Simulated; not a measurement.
**What a change does: single-point calculation on Rh**

System: Rh (1 atom in the cell).
Method of the first run: DFT PBE, scalar-relativistic, plane waves, PAW, no spin polarisation.

The structure was made by a generator; it need not be a known phase. Text and figures count atoms from 1; the logs count them from 0 in places.

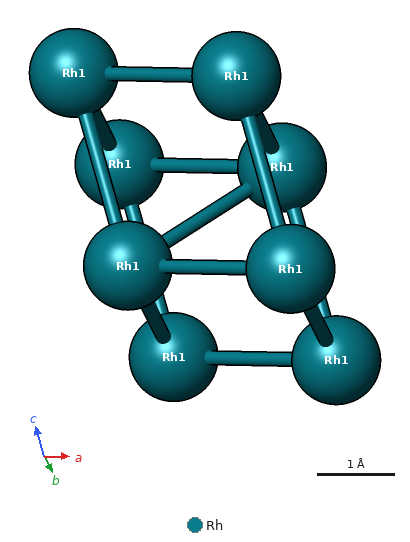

**Figure 1.** The structure as given in the input (ball-and-stick view of the cell of the calculation, seen at an oblique angle; atoms are numbered from 1 in the order of the input).

**Input, the first run**
```yaml
crystal:
  lattice:
    - [-1.5351900547, 1.5351900547, 1.5351900547]
    - [1.5351900547, -1.5351900547, 1.5351900547]
    - [1.5351900547, 1.5351900547, -1.5351900547]
  atoms:
    - { symbol: Rh, position: [0.0, 0.0, 0.0] }
basis:
  ecutwfc: 420
  ecutrho_ratio: 4
kpoints:
  mp_grid: { grid: [10, 10, 10] }
hamiltonian:
  xc: pbe
scf:
  occupations: { method: gaussian, width: 0.05 }
output:
  forces: true
  stress: true
  eigenvalues: true
```

Hardware: 4 threads of an Arm (aarch64) CPU, shared host.

**Output, shortened to warnings, some set-up lines, iterations and results (the first run)**
```
Basis set: ecut = 420 eV, 321 PW (Γ), exchange–correlation on 36×36×36 points (8 copies of the dense FFT grid, shifted against one another)
Symmetry: 48 space group operations
k-points: 47 of 1000
Initial density: superposition of atomic densities (neutral atoms: chi_scale 0, normalization atom), corrected by the library's trained network
[...]
SCF iter   1: F=—  HF=-6402.542225 eV  |F-HF|=—  |Δ(HF+E_count)|=         —  Δρ=6.08e-3  dr2=1.32e-3  ethr=1.77e-3  ⟨swp⟩=5.1  Hψ=3339  notcnv=0
SCF iter   2: F=—  HF=-6402.542364 eV  |F-HF|=—  |Δ(HF+E_count)|=   1.39e-4  Δρ=2.83e-3  dr2=2.52e-4  ethr=7.77e-6  ⟨swp⟩=2.2  Hψ=1250  notcnv=0
SCF iter   3: F=—  HF=-6402.542390 eV  |F-HF|=—  |Δ(HF+E_count)|=   2.59e-5  Δρ=1.38e-3  dr2=5.27e-5  ethr=1.48e-6  ⟨swp⟩=2.4  Hψ=876  notcnv=0
SCF iter   4: F=—  HF=-6402.542410 eV  |F-HF|=—  |Δ(HF+E_count)|=   2.04e-5  Δρ=8.88e-5  dr2=4.86e-7  ethr=3.10e-7  ⟨swp⟩=2.5  Hψ=924  notcnv=0
SCF iter   5: F=-6402.542410 eV  HF=-6402.542410 eV  |F-HF|=1.76e-8  |Δ(HF+E_count)|=   2.07e-7  Δρ=1.67e-5  dr2=2.64e-8  ethr=2.86e-9  ⟨swp⟩=2.0  Hψ=821  notcnv=0
SCF iter   6: F=-6402.542410 eV  HF=-6402.542410 eV  |F-HF|=2.29e-9  |Δ(HF+E_count)|=   5.14e-9  Δρ=5.08e-6  dr2=3.36e-9  ethr=1.55e-10  ⟨swp⟩=2.9  Hψ=2041  notcnv=0
SCF 1 converged in 6 iterations: F = -6402.542410 eV  dr2 = 3.36e-9
SCF converged after 6 iterations
Free energy (F): -6402.542410 eV
Harris-Foulkes:  -6402.542410 eV  (|F-HF|=2.29e-9)
Internal energy: -6402.538833 eV  (E = F + TS)
E sigma→0 (E₀):  -6402.540622 eV
Entropy (-TS):   -0.003577 eV (-3.577 meV/atom)
Fermi energy:    20.803784 eV
--- Per-component energies (eV) ---
  E_band       = -103.992983
  E_kinetic    = 573.000663
  E_local      = -1629.594165  (includes V_loc(G=0)·N_el)
  E_nonlocal   = 355.902475
  E_hartree    = 573.222160
  E_xc         = -221.375684
  E_vxc        = -277.846129  (∫ρ·V_xc dr)
  E_paw        = -3587.443334  (= ΣΔE_a)
  E_vpaw       = -271.903524  (= ΣTr[D̂ρ^β])
  E_aug_tail   = 0.000871  (compensation charges beyond the density's cutoff)
  E_ewald      = -2466.251819
  E_smearing   = -0.003577  (= −TS)
  E_closure    = -0.000000  (closes the sum)
  Σ components = -6402.542410   (vs F -6402.542410, Δ=0.00e0)
--- Forces (eV/Å), atoms counted from 1 ---
  atom   1  Rh     0.00000000    -0.00000000    -0.00000000
  max |Σ_I F_I| component: 1.27e-31 eV/Å
--- Stress (GPa, compression-positive) ---
       -0.136078       0.000000       0.000000
        0.000000      -0.136078      -0.000000
        0.000000       0.000000      -0.136078
  P = ⅓ Tr σ = -0.1361 GPa (-1.361 kbar)
```

The second run used a changed input.

**The two runs side by side**

```tsv
quantity	the first run	the second run
outcome	converged	converged
free energy per atom (eV)	−6402.5424	−6404.2832
energy per atom, smearing taken to zero (eV)	−6402.5406	−6404.2825
pressure (GPa)	−0.14	−9.63
largest force (eV/Å)	0.000	0.000
SCF iterations	6	20
irreducible k-points	47	47
plane waves at Γ	321	321
wall time (shared host)	0.56 s	20 s
```

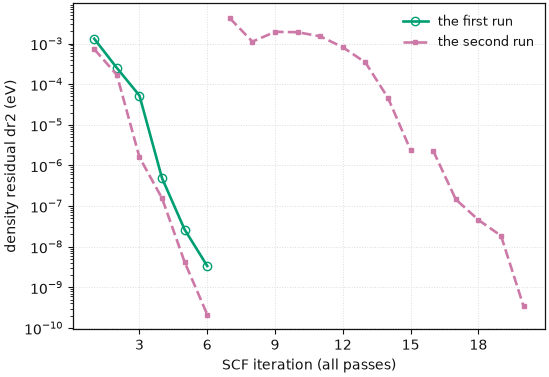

**Figure 2.** Convergence of the two runs: density residual dr2 against the SCF iteration. A break in a curve parts two SCF passes. The first run takes 6 iterations in all, and the second run takes 20.

What was changed in the input?

The change (lines with − go, lines with + come):
```diff
-  xc: pbe
+  xc: hse06
```

The total energies belong to different methods, so their difference says nothing on which is more stable or more accurate. The pressure goes from −0.14 to −9.63 GPa. The functional changes from PBE to HSE06. The SCF takes 20 iterations against 6.

**Output, shortened to warnings, some set-up lines, iterations and results (the second run)**
```
Warning: output.stress: scf.convergence.dr2_threshold = 1e-7 eV (the SCF's general default) is looser than the 1e-10 eV advised for a printed stress (1e-10 eV for each atom of the cell: 1). What an SCF threshold leaves in a stress goes as its square root, and in the free energy as the threshold itself, and one threshold admits the most on a small cell: of the crystals measured, under no hybrid …
Warning: output.stress: scf.exx.energy_threshold = 1e-6 eV is looser than the 1e-8 eV advised for a stress under a hybrid functional (1e-8 eV for each atom of the cell: 1). Every SCF of the exchange loop can meet its threshold on dr2 while the loop round them stops early: no threshold on dr2 bounds what that leaves in the stress. Set scf.exx.energy_threshold to 1e-8 eV or tighter. The threshold …
Basis set: ecut = 420 eV, 321 PW (Γ), exchange–correlation on 36×36×36 points (8 copies of the dense FFT grid, shifted against one another)
Symmetry: 48 space group operations
k-points: 47 of 1000
Initial density: superposition of atomic densities (neutral atoms: chi_scale 0, normalization atom), corrected by the library's trained network
[...]
SCF iter   1: F=—  HF=-6402.543400 eV  |F-HF|=—  |Δ(HF+E_count)|=         —  Δρ=5.75e-3  dr2=7.31e-4  ethr=1.77e-3  ⟨swp⟩=7.4  Hψ=2606  notcnv=0
SCF iter   2: F=—  HF=-6402.543669 eV  |F-HF|=—  |Δ(HF+E_count)|=   2.69e-4  Δρ=2.76e-3  dr2=1.70e-4  ethr=4.30e-6  ⟨swp⟩=3.2  Hψ=1356  notcnv=0  defer=4
SCF iter   3: F=—  HF=-6402.543747 eV  |F-HF|=—  |Δ(HF+E_count)|=   7.84e-5  Δρ=1.32e-4  dr2=1.59e-6  ethr=8.32e-9  ⟨swp⟩=3.3  Hψ=2298  notcnv=0
SCF iter   4: F=—  HF=-6402.543747 eV  |F-HF|=—  |Δ(HF+E_count)|=   6.92e-8  Δρ=5.60e-5  dr2=1.56e-7  ethr=8.32e-9  ⟨swp⟩=3.0  Hψ=1222  notcnv=0
SCF iter   5: F=—  HF=-6402.543747 eV  |F-HF|=—  |Δ(HF+E_count)|=   5.06e-8  Δρ=1.19e-5  dr2=4.17e-9  ethr=9.17e-10  ⟨swp⟩=3.0  Hψ=1193  notcnv=0  defer=1
[... 13 lines ...]
SCF iter   2: F=—  HF=-6404.283174 eV  |F-HF|=—  |Δ(HF+E_count)|=   2.81e-7  Δρ=6.50e-5  dr2=1.46e-7  ethr=1.29e-8  ⟨swp⟩=3.0  Hψ=1249  notcnv=0
SCF iter   3: F=—  HF=-6404.283175 eV  |F-HF|=—  |Δ(HF+E_count)|=   8.38e-8  Δρ=3.68e-5  dr2=4.57e-8  ethr=7.64e-10  ⟨swp⟩=2.1  Hψ=1046  notcnv=0  defer=2
SCF iter   4: F=—  HF=-6404.283175 eV  |F-HF|=—  |Δ(HF+E_count)|=   9.35e-9  Δρ=1.28e-5  dr2=1.86e-8  ethr=2.60e-10  ⟨swp⟩=3.0  Hψ=1492  notcnv=0  defer=1
SCF iter   5: F=-6404.283175 eV  HF=-6404.283175 eV  |F-HF|=2.33e-10  |Δ(HF+E_count)|=   7.20e-9  Δρ=2.00e-6  dr2=3.41e-10  ethr=1.06e-10  ⟨swp⟩=3.0  Hψ=1197  notcnv=0  …
SCF 3 converged in 5 iterations: F = -6404.283175 eV  dr2 = 3.41e-10
  Residual-converged pass: ⟨swp⟩=3.0  Hψ=1172  notcnv=0  max |occ|·‖R‖ = 2.4e-6 eV (tolerance 2.4e-6 eV)  dr2=3.18e-10  dr2_onsite=6.39e-11  max |Δocc| = 1.3e-11
hybrid outer 2: dexx = +1.060e-6 eV, tail = 7.07e-8 eV, Δε = 4.04e-3 eV (about 2.54e-4 eV left of the loop's levels)
hybrid SCF converged: 2 outer / 14 inner (+6 warm-up), last move |dexx| = 1.06e-6 eV, tail = 7.07e-8 eV
Stability not checked: this state was not tested for a lower state beside it, because the functional holds exact exchange (a hybrid, or Hartree-Fock), whose exchange loop this test does not read (fock_operator; see scf.lower_state_search)
Free energy (F): -6404.283175 eV
Frozen-core exchange: fock
Harris-Foulkes:  -6404.283175 eV  (|F-HF|=2.33e-10)
Internal energy: -6404.281843 eV  (E = F + TS)
E sigma→0 (E₀):  -6404.282509 eV
Entropy (-TS):   -0.001332 eV (-1.332 meV/atom)
Fermi energy:    20.040643 eV
--- Per-component energies (eV) ---
  E_band       = -143.390434
  E_kinetic    = 573.994574
  E_local      = -1629.612042  (includes V_loc(G=0)·N_el)
  E_nonlocal   = 355.190626
  E_hartree    = 573.346317
  E_xc         = -176.427890
  E_vxc        = -219.661720  (∫ρ·V_xc dr)
  E_exx        = -62.076901  (= α·E_x^exact, valence–valence)
  E_paw        = -3571.926771  (= ΣΔE_a)
  E_vpaw       = -245.840903  (= ΣTr[D̂ρ^β])
  E_aug_tail   = 0.000871  (compensation charges beyond the density's cutoff)
  E_ewald      = -2466.251819
  E_core_change = -0.518807  (= ΣΔE_core)
  E_smearing   = -0.001332  (= −TS)
  E_closure    = -0.000001  (closes the sum)
  Σ components = -6404.283175   (vs F -6404.283175, Δ=0.00e0)
--- Forces (eV/Å), atoms counted from 1 ---
  atom   1  Rh     0.00000000    -0.00000000     0.00000000
  max |Σ_I F_I| component: 1.68e-31 eV/Å
--- Stress (GPa, compression-positive) ---
       -9.631626       0.000000       0.000000
        0.000000      -9.631626      -0.000000
       -0.000000      -0.000000      -9.631626
  P = ⅓ Tr σ = -9.6316 GPa (-96.316 kbar)
```

For the second run: Warnings: the exchange loop's threshold is looser than advised for the stress; the SCF threshold is looser than advised for the printed stress. The cell is under a tension of 9.6 GPa at this level, so it is not at its volume of zero pressure.
